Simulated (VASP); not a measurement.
# ZnSnN2: band-structure calculation

System: ZnSnN2 (R-3m, 4 atoms in the cell).
Method: DFT, PBE, plane waves, PAW (VASP 6.6.1).

The structure was built on a prototype by a generator; it need not be a known phase. The geometry comes from this level: r2SCAN (a point of a series of strains). It belongs to a series of runs on one base structure; here: uniaxial_z strain -4.0%.

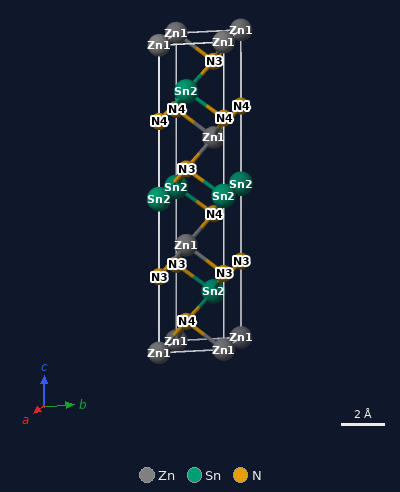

The structure (ball-and-stick view of the cell 3 times as large as that of the calculation, set on its symmetry axes, seen slightly off an axis; atoms are numbered from 1 in the order of the input).

INCAR
```
ENCUT = 520.000000
SIGMA = 0.020000
EDIFF = 1.00e-07
GGA = PE
PREC = Accurate
IBRION = -1
ISIF = 2
ISMEAR = -1
NBANDS = 26
NELM = 120
NSW = 0
LASPH = .TRUE.
LCHARG = .TRUE.
LELF = .TRUE.
LWAVE = .FALSE.
LREAL = .FALSE.
```

KPOINTS
```
KPOINTS created by Atomic Simulation Environment
0
Gamma
10 10 10
0 0 0
```

KPOINTS_OPT
```
special points
10
Reciprocal
0.0000000000 0.0000000000 0.0000000000 1
0.5000000000 0.5000000000 0.5000000000 1
0.8123176938 0.1876823062 0.5000000000 1
0.5000000000 -0.1876823062 0.1876823062 1
0.5000000000 0.0000000000 0.0000000000 1
0.3438411531 -0.3438411531 0.0000000000 1
0.6561588469 0.0000000000 0.3438411531 1
0.5000000000 0.0000000000 0.5000000000 1
-0.0208330000 0.1875000000 -0.2083330000 1
0.0000000000 0.5000000000 0.5000000000 1
```

POSCAR
```
Zn Sn N
 1.0000000000000000
     1.5836871721868711    0.9143422150507968    4.9438247728894984
    -1.5836871721868711    0.9143422150507968    4.9438247728894984
     0.0000000000000000   -1.8286844304719434    4.9438247728210039
 Zn  Sn  N
   1   1   2
Cartesian
  1.5836871721868711  0.9143422150507969  4.9438247728894984
 -0.0000000000000000 -0.0000000001851751  7.4157371592999990
  0.0000000000000000 -0.0000000000917047  3.6725153313963803
  0.0000000000000001 -0.0000000002786450 11.1589589872036168
```

Hardware: 1 CPU thread, shared host.

Command:
```bash
mpirun -np 1 vasp_std
```

OSZICAR
```
N       E                     dE             d eps       ncg     rms          rms(c)
DAV:   1     0.304516618231E+03    0.30452E+03   -0.18169E+04  6336   0.229E+03
DAV:   2     0.129191002201E+02   -0.29160E+03   -0.27786E+03  6170   0.470E+02
DAV:   3    -0.228449405063E+02   -0.35764E+02   -0.35139E+02  7030   0.152E+02
DAV:   4    -0.239689252805E+02   -0.11240E+01   -0.11182E+01  7034   0.282E+01
DAV:   5    -0.239861678233E+02   -0.17243E-01   -0.17238E-01  7048   0.369E+00    0.124E+01
DAV:   6    -0.200263840570E+02    0.39598E+01   -0.75287E+00  9768   0.704E+01    0.695E+00
DAV:   7    -0.201995586365E+02   -0.17317E+00   -0.27206E+00  6216   0.129E+01    0.396E+00
DAV:   8    -0.201722483295E+02    0.27310E-01   -0.20899E-01  8486   0.421E+00    0.122E+00
DAV:   9    -0.201557511103E+02    0.16497E-01   -0.35673E-02  8952   0.233E+00    0.268E-01
DAV:  10    -0.201556813097E+02    0.69801E-04   -0.71622E-03  7158   0.645E-01    0.139E-01
DAV:  11    -0.201557735049E+02   -0.92195E-04   -0.53385E-04  6560   0.209E-01    0.256E-02
DAV:  12    -0.201557625169E+02    0.10988E-04   -0.88718E-05  8928   0.117E-01    0.172E-02
DAV:  13    -0.201557629476E+02   -0.43067E-06   -0.10317E-05  6574   0.317E-02    0.106E-02
DAV:  14    -0.201557622220E+02    0.72553E-06   -0.39743E-06  8596   0.187E-02    0.187E-03
DAV:  15    -0.201557622908E+02   -0.68756E-07   -0.59642E-07  6482   0.579E-03
   1 F= -.20155762E+02 E0= -.20155762E+02  d E =-.198534E-10
       N       E                     dE             ncg
DAV:   1     0.915444569602E+04   -0.93114E+04      536
DAV:   2     0.629169196406E+04   -0.28628E+04      536
DAV:   3     0.594229691775E+04   -0.34940E+03      602
DAV:   4     0.593195211314E+04   -0.10345E+02      598
DAV:   5     0.593177644370E+04   -0.17567E+00      658
DAV:   6     0.593177177331E+04   -0.46704E-02      570
DAV:   7     0.593177146614E+04   -0.30718E-03      780
DAV:   8     0.593177146286E+04   -0.32732E-05      548
DAV:   9     0.593177146265E+04   -0.21084E-06      474
DAV:  10     0.593177146263E+04   -0.18526E-07      340
```

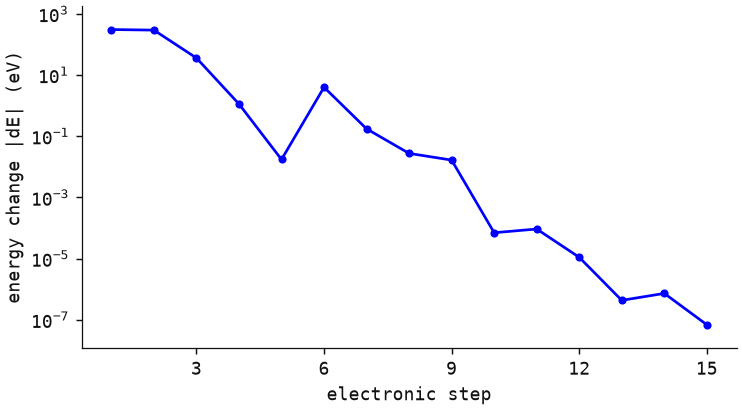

Convergence of the self-consistent field: energy change |dE| against the electronic step. It takes 15 electronic steps. The density is held fixed in the first few steps, and dE rises again when its update begins.

Parts of OUTCAR
```
k-points           NKPTS =    116   k-points in BZ     NKDIM =    116   number of bands    NBANDS=     26

   NELECT =      36.0000    total number of electrons

   dimension x,y,z NGX =    40 NGY =   40 NGZ =   40
   dimension x,y,z NGXF=    80 NGYF=   80 NGZF=   80

  energy-cutoff  :      520.00
  volume of cell :       42.95
      direct lattice vectors                 reciprocal lattice vectors
     1.583687172  0.914342215  4.943824773     0.315718918  0.182280402  0.067424180
    -1.583687172  0.914342215  4.943824773    -0.315718918  0.182280402  0.067424180
     0.000000000 -1.828684430  4.943824773     0.000000000 -0.364560804  0.067424180

 k-points in reciprocal lattice and weights: KPOINTS created by Atomic Simulation Env
   0.00000000  0.00000000  0.00000000       0.001
   0.10000000  0.00000000  0.00000000       0.006
   0.20000000  0.00000000  0.00000000       0.006
   0.30000000  0.00000000 -0.00000000       0.006
   0.40000000  0.00000000  0.00000000       0.006
   0.50000000  0.00000000  0.00000000       0.003
   0.10000000  0.10000000 -0.00000000       0.006
   0.20000000  0.10000000  0.00000000       0.012
   0.30000000  0.10000000  0.00000000       0.012
   0.40000000  0.10000000  0.00000000       0.012
   0.50000000  0.10000000  0.00000000       0.012
  -0.40000000  0.10000000  0.00000000       0.012
  -0.30000000  0.10000000  0.00000000       0.012
  -0.20000000  0.10000000 -0.00000000       0.012
  -0.10000000  0.10000000  0.00000000       0.006
   0.20000000  0.20000000 -0.00000000       0.006
   0.30000000  0.20000000 -0.00000000       0.012
   0.40000000  0.20000000 -0.00000000       0.012
   0.50000000  0.20000000  0.00000000       0.012
  -0.40000000  0.20000000  0.00000000       0.012
  -0.30000000  0.20000000  0.00000000       0.012
  -0.20000000  0.20000000  0.00000000       0.006
   0.30000000  0.30000000  0.00000000       0.006
   0.40000000  0.30000000  0.00000000       0.012
   0.50000000  0.30000000  0.00000000       0.012
  -0.40000000  0.30000000 -0.00000000       0.012
  -0.30000000  0.30000000  0.00000000       0.006
   0.40000000  0.40000000  0.00000000       0.006
   0.50000000  0.40000000  0.00000000       0.012
  -0.40000000  0.40000000  0.00000000       0.006
   0.50000000  0.50000000 -0.00000000       0.003
   0.10000000  0.10000000  0.10000000       0.002
   0.20000000  0.10000000  0.10000000       0.006
   0.30000000  0.10000000  0.10000000       0.006
   0.40000000  0.10000000  0.10000000       0.006
   0.50000000  0.10000000  0.10000000       0.006
  -0.40000000  0.10000000  0.10000000       0.006
  -0.30000000  0.10000000  0.10000000       0.006
  -0.20000000  0.10000000  0.10000000       0.006
  -0.10000000  0.10000000  0.10000000       0.006
   0.20000000  0.20000000  0.10000000       0.006
   0.30000000  0.20000000  0.10000000       0.012
   0.40000000  0.20000000  0.10000000       0.012
   0.50000000  0.20000000  0.10000000       0.012
  -0.40000000  0.20000000  0.10000000       0.012
  -0.30000000  0.20000000  0.10000000       0.012
  -0.20000000  0.20000000  0.10000000       0.012
  -0.10000000  0.20000000  0.10000000       0.012
   0.30000000  0.30000000  0.10000000       0.006
   0.40000000  0.30000000  0.10000000       0.012
   0.50000000  0.30000000  0.10000000       0.012
  -0.40000000  0.30000000  0.10000000       0.012
  -0.30000000  0.30000000  0.10000000       0.012
  -0.20000000  0.30000000  0.10000000       0.012
  -0.10000000  0.30000000  0.10000000       0.012
   0.40000000  0.40000000  0.10000000       0.006
   0.50000000  0.40000000  0.10000000       0.012
  -0.40000000  0.40000000  0.10000000       0.012
  -0.30000000  0.40000000  0.10000000       0.012
  -0.20000000  0.40000000  0.10000000       0.012
  -0.10000000  0.40000000  0.10000000       0.012
   0.50000000  0.50000000  0.10000000       0.006
  -0.40000000  0.50000000  0.10000000       0.012
  -0.30000000  0.50000000  0.10000000       0.012
  -0.20000000  0.50000000  0.10000000       0.012
  -0.10000000  0.50000000  0.10000000       0.006
  -0.40000000 -0.40000000  0.10000000       0.006
  -0.30000000 -0.40000000  0.10000000       0.012
  -0.20000000 -0.40000000  0.10000000       0.012
  -0.30000000 -0.30000000  0.10000000       0.006
  -0.20000000 -0.30000000  0.10000000       0.012
  -0.20000000 -0.20000000  0.10000000       0.006
   0.20000000  0.20000000  0.20000000       0.002
   0.30000000  0.20000000  0.20000000       0.006
   0.40000000  0.20000000  0.20000000       0.006
   0.50000000  0.20000000  0.20000000       0.006
  -0.40000000  0.20000000  0.20000000       0.006
  -0.30000000  0.20000000  0.20000000       0.006
  -0.20000000  0.20000000  0.20000000       0.006
   0.30000000  0.30000000  0.20000000       0.006
   0.40000000  0.30000000  0.20000000       0.012
   0.50000000  0.30000000  0.20000000       0.012
  -0.40000000  0.30000000  0.20000000       0.012
  -0.30000000  0.30000000  0.20000000       0.012
  -0.20000000  0.30000000  0.20000000       0.012
   0.40000000  0.40000000  0.20000000       0.006
   0.50000000  0.40000000  0.20000000       0.012
  -0.40000000  0.40000000  0.20000000       0.012
  -0.30000000  0.40000000  0.20000000       0.012
  -0.20000000  0.40000000  0.20000000       0.012
   0.50000000  0.50000000  0.20000000       0.006
  -0.40000000  0.50000000  0.20000000       0.012
  -0.30000000  0.50000000  0.20000000       0.012
  -0.20000000  0.50000000  0.20000000       0.006
  -0.40000000 -0.40000000  0.20000000       0.006
  -0.30000000 -0.40000000  0.20000000       0.012
  -0.30000000 -0.30000000  0.20000000       0.006
   0.30000000  0.30000000  0.30000000       0.002
   0.40000000  0.30000000  0.30000000       0.006
   0.50000000  0.30000000  0.30000000       0.006
  -0.40000000  0.30000000  0.30000000       0.006
  -0.30000000  0.30000000  0.30000000       0.006
   0.40000000  0.40000000  0.30000000       0.006
   0.50000000  0.40000000  0.30000000       0.012
  -0.40000000  0.40000000  0.30000000       0.012
  -0.30000000  0.40000000  0.30000000       0.012
   0.50000000  0.50000000  0.30000000       0.006
  -0.40000000  0.50000000  0.30000000       0.012
  -0.30000000  0.50000000  0.30000000       0.006
  -0.40000000 -0.40000000  0.30000000       0.006
   0.40000000  0.40000000  0.40000000       0.002
   0.50000000  0.40000000  0.40000000       0.006
  -0.40000000  0.40000000  0.40000000       0.006
   0.50000000  0.50000000  0.40000000       0.006
  -0.40000000  0.50000000  0.40000000       0.006
   0.50000000  0.50000000  0.50000000       0.001

 E-fermi :   8.6523

 k-point     1 :       0.0000    0.0000    0.0000
  band No.  band energies     occupation
      1     -12.9584      2.00000
      2     -12.9345      2.00000
      3     -12.9345      2.00000
      4     -12.7581      2.00000
      5     -12.7581      2.00000
      6      -8.8412      2.00000
      7      -5.7855      2.00000
      8       0.3382      2.00000
      9       2.1101      2.00000
     10       2.1101      2.00000
     11       2.4847      2.00000
     12       2.4847      2.00000
     13       2.8726      2.00000
     14       6.9578      2.00000
     15       6.9578      2.00000
     16       7.5338      2.00000
     17       7.8890      2.00000
     18       7.8890      2.00000
     19       9.1607      0.00000
     20      11.3425      0.00000
     21      16.1756      0.00000
     22      16.1756      0.00000
     23      16.9723      0.00000
     24      21.5665      0.00000
     25      21.8950      0.00000
     26      21.8950      0.00000

 k-point     2 :       0.1000    0.0000    0.0000
  band No.  band energies     occupation
      1     -12.9647      2.00000
      2     -12.9323      2.00000
      3     -12.9088      2.00000
      4     -12.7844      2.00000
      5     -12.7618      2.00000
      6      -8.6837      2.00000
      7      -5.6642      2.00000
      8       0.4897      2.00000
      9       2.0691      2.00000
     10       2.1263      2.00000
     11       2.4569      2.00000
     12       2.4744      2.00000
     13       2.8870      2.00000
     14       6.0391      2.00000
     15       6.8643      2.00000
     16       6.8765      2.00000
     17       7.6425      2.00000
     18       7.7069      2.00000
     19      10.1795      0.00000
     20      12.0942      0.00000
     21      14.9089      0.00000
     22      16.5633      0.00000
     23      17.8065      0.00000
     24      19.6496      0.00000
     25      21.3239      0.00000
     26      21.8091      0.00000

 k-point     3 :       0.2000    0.0000    0.0000
  band No.  band energies     occupation
      1     -13.0454      2.00000
      2     -12.8850      2.00000
      3     -12.8477      2.00000
      4     -12.8297      2.00000
      5     -12.7644      2.00000
      6      -8.2150      2.00000
      7      -5.3539      2.00000
      8       0.8411      2.00000
      9       2.0032      2.00000
     10       2.1327      2.00000
     11       2.3511      2.00000
     12       2.4856      2.00000
     13       2.9723      2.00000
     14       4.6424      2.00000
     15       5.2580      2.00000
     16       6.6376      2.00000
     17       7.3137      2.00000
     18       7.5529      2.00000
     19      11.7271      0.00000
     20      12.6862      0.00000
     21      14.4469      0.00000
     22      17.4781      0.00000
     23      17.7498      0.00000
     24      18.2191      0.00000
     25      19.2429      0.00000
     26      20.6047      0.00000

 k-point     4 :       0.3000    0.0000   -0.0000
  band No.  band energies     occupation
      1     -13.1573      2.00000
      2     -12.9070      2.00000
      3     -12.8191      2.00000
      4     -12.7901      2.00000
      5     -12.7192      2.00000
      6      -7.4719      2.00000
      7      -5.0064      2.00000
      8       1.0061      2.00000
      9       1.8703      2.00000
     10       2.0703      2.00000
     11       2.2252      2.00000
     12       2.5758      2.00000
     13       3.1412      2.00000
     14       3.4275      2.00000
     15       4.1096      2.00000
     16       6.3062      2.00000
     17       6.9393      2.00000
     18       7.2696      2.00000
     19      11.9405      0.00000
     20      12.9323      0.00000
     21      15.5814      0.00000
     22      16.6589      0.00000
     23      17.3449      0.00000
     24      17.8774      0.00000
     25      18.3053      0.00000
     26      20.3451      0.00000

 k-point     5 :       0.4000    0.0000    0.0000
  band No.  band energies     occupation
      1     -13.2494      2.00000
      2     -12.9416      2.00000
      3     -12.8255      2.00000
      4     -12.7376      2.00000
      5     -12.6514      2.00000
      6      -6.5976      2.00000
      7      -4.8554      2.00000
      8       0.8548      2.00000
      9       1.2269      2.00000
     10       1.9434      2.00000
     11       1.9878      2.00000
     12       2.6144      2.00000
     13       2.6880      2.00000
     14       3.6466      2.00000
     15       4.3073      2.00000
     16       6.0351      2.00000
     17       6.6154      2.00000
     18       6.6764      2.00000
     19      11.4924      0.00000
     20      12.8463      0.00000
     21      15.7988      0.00000
     22      16.3856      0.00000
     23      17.2539      0.00000
     24      17.7351      0.00000
     25      18.5986      0.00000
     26      20.4972      0.00000

 [... the levels of 110 k-points are left out ...]

 k-point   116 :       0.5000    0.5000    0.5000
  band No.  band energies     occupation
      1     -12.9563      2.00000
      2     -12.9340      2.00000
      3     -12.9340      2.00000
      4     -12.7572      2.00000
      5     -12.7572      2.00000
      6      -8.2883      2.00000
      7      -6.8736      2.00000
      8       1.8857      2.00000
      9       2.0846      2.00000
     10       2.0846      2.00000
     11       2.4750      2.00000
     12       2.4750      2.00000
     13       3.4526      2.00000
     14       4.3837      2.00000
     15       7.3798      2.00000
     16       7.3798      2.00000
     17       7.4028      2.00000
     18       7.4028      2.00000
     19      11.4519      0.00000
     20      12.0356      0.00000
     21      16.6961      0.00000
     22      17.5594      0.00000
     23      17.5594      0.00000
     24      18.1736      0.00000
     25      19.8843      0.00000
     26      19.8843      0.00000

  Total        3.1376702      3.1376702      5.7895543      0.0000000     -0.0000000      0.0000000
  in kB      117.0375935    117.0375935    215.9549798      0.0000000     -0.0000000      0.0000000
  external PRESSURE =     150.0100556 kB  Pullay stress =       0.0000000 kB

 POSITION                                       TOTAL-FORCE (eV/Angst)
 -----------------------------------------------------------------------------------
      0.00000      0.00000      0.00000        -0.000000      0.000000      0.000000
      0.00000     -0.00000      7.41574         0.000000      0.000000     -0.000000
      0.00000     -0.00000      3.67252         0.000000     -0.000000      0.189133
      0.00000     -0.00000     11.15896         0.000000      0.000000     -0.189133
 -----------------------------------------------------------------------------------
    total drift:                                0.000000      0.000000     -0.000000

  FREE ENERGIE OF THE ION-ELECTRON SYSTEM (eV)
  ---------------------------------------------------
  free  energy   TOTEN  =       -20.1557622908 eV

  energy  without entropy=      -20.1557622908  energy(sigma->0) =      -20.15576229
```

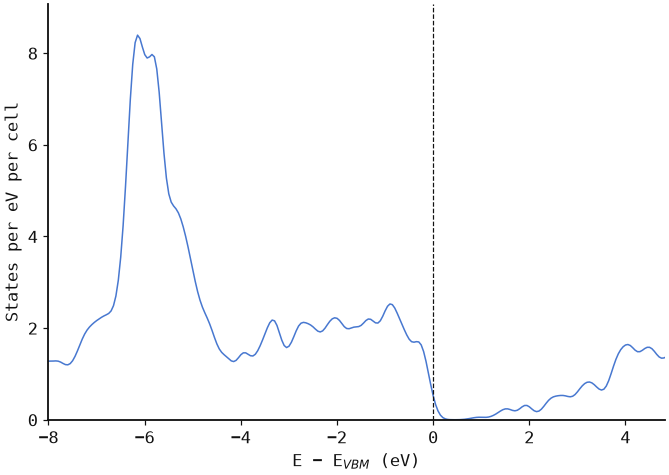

Density of states (the curve is built from the levels of the k mesh with Gaussians 0.3 eV wide, which also blur the band edges), with energies from the valence-band top. There is a gap of 0.82 eV on the k-point mesh. Small ripples come from the finite k-point mesh.

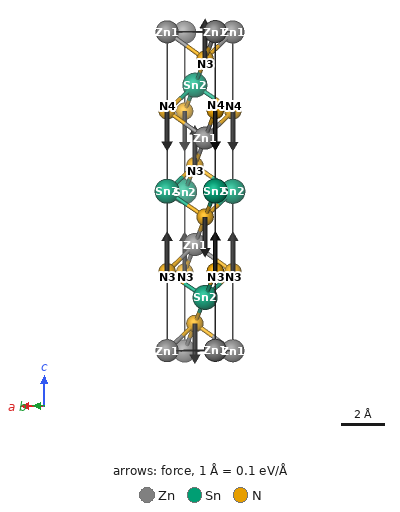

Forces on the atoms as black arrows (ball-and-stick view of the cell 3 times as large as that of the calculation, set on its symmetry axes, seen at an oblique angle; atoms are numbered from 1 in the order of the input). The largest act on N3, N4 (0.19 eV/Å). The geometry is not a stationary point of this energy.

Results in brief

| quantity | value |
| --- | --- |
| outcome | converged |
| space group (tolerance 0.01 Å) | R-3m (166) |
| electrons treated | 36 |
| free energy | −20.1558 eV |
| Fermi energy | 8.652 eV |
| band gap | 0.82 eV |
| pressure | 15.00 GPa |
| largest force (length of the vector) | 0.189 eV/Å |
| wall time | 4.6 min |
| peak memory | 0.36 GiB |

Hardware used: one MPI rank of Intel Xeon Platinum 8488C. The machine was shared with other jobs.
